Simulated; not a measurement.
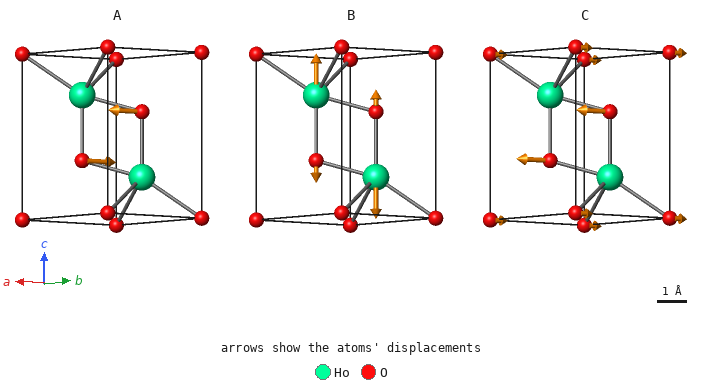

Modes of solid Ho₂O₃ (a generated structure), space group P-3m1 (No. 164), at the zone centre (one member of each degenerate set). Displacements are drawn as orange arrows; their common scale and sign are arbitrary. Style: ball-and-stick. Shown: the cell of the calculation, from a free direction.

Level of theory: DFT PBE, scalar-relativistic, plane waves, PAW; 4f electrons in the core of a trivalent norm-conserving potential.

Frequencies are those without the non-analytic (LO–TO) term.

**Give the symmetry species and the selection rules of each.**

A is E_g, Raman-active by symmetry (491 cm⁻¹). B is A₁g, Raman-active by symmetry (179 cm⁻¹). C is E_u, infrared-active by symmetry (442 cm⁻¹). The crystal has a centre of inversion, so no mode is both.

Timing: the PBE phonon run behind this took 15 min (wall time) on one thread of AMD EPYC (Zen 3), with a peak memory of 1 GiB. The host was shared, so the time is rough. The program was a development build.
